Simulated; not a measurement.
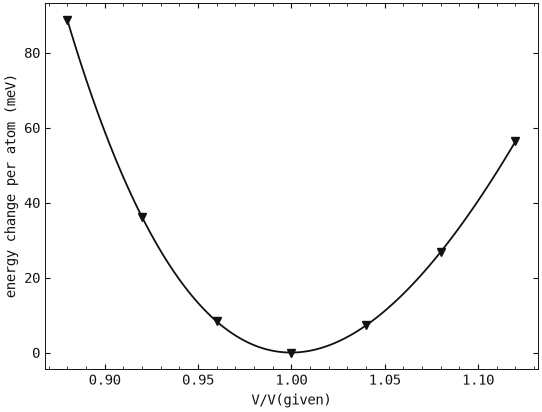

Plotted: energy change per atom against V/V(given).

Calculation: plane-wave DFT, scalar-relativistic PAW made under PBE with cores redone for the functional, no dispersion; the given relaxed cell is scaled uniformly, energy at zero smearing counts from the unscaled cell, pressure at the given Fermi-Dirac smearing is positive in compression. Level: revPBE, no spin polarisation.

For which of these solids was it computed?
A. Bi, Pm-3m (No. 221), 36.0 Å³/atom
B. W, Pm-3m (No. 221), 18.5 Å³/atom
C. Yb, Im-3m (No. 229), 36.9 Å³/atom

Answer. A, Bi: energy change per atom from 0.00 meV to 88.73 meV, V0 35.95 Å³/atom, B0 43.1 GPa. The others give: Yb, energy change per atom from 0.00 meV to 31.19 meV, V0 36.56 Å³/atom, B0 17.8 GPa; W, energy change per atom from 0 meV to 201 meV, V0 18.45 Å³/atom, B0 209 GPa.

Run times: 21 timed runs behind this (revPBE equation of state) took 0.47 to 1.9 s of wall time each (median 0.94 s), on 2 threads (processor not recorded). The program was a development build.
